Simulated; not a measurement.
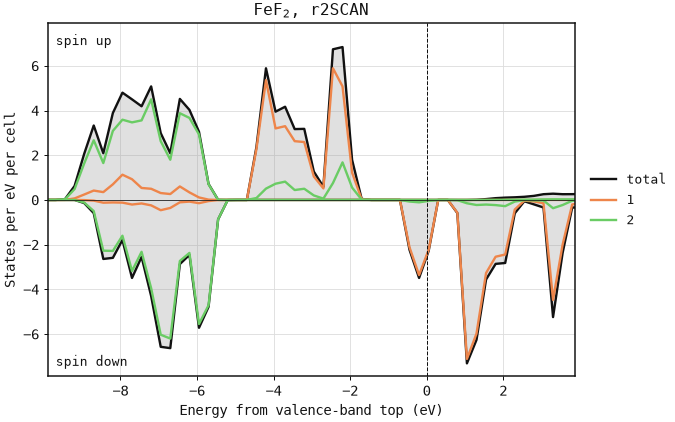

Density of states. Energies are counted from the top of the valence band. The partial curves are projected on Löwdin-orthogonalised atomic shells. Spin-down states are drawn negative.

The material is FeF₂, space group P4_2/mnm (No. 136), 6 atoms in the cell, a structure borrowed from another compound.

Method: DFT with r2SCAN, PAW plane waves, spin-polarised, 5×5×7 k mesh.

Assign each number in the legend. The candidates: F 2p, Fe 3d.

Answer. 1 is Fe 3d; 2 is F 2p.

Is there a gap at the Fermi level, and how wide?

Answer. There is a gap; over the k points computed it is 0.87 eV.

Gaps of Fe, Co and Ni magnets come out somewhat low on these PAW datasets. This magnetic state lies 10 meV an atom above the lowest one found. The structure was built from a prototype or by substitution, so it need not be a known phase.

Cost: the run behind this (6 atoms in its input) took 64 s on one thread (processor not recorded). The program was a development build.
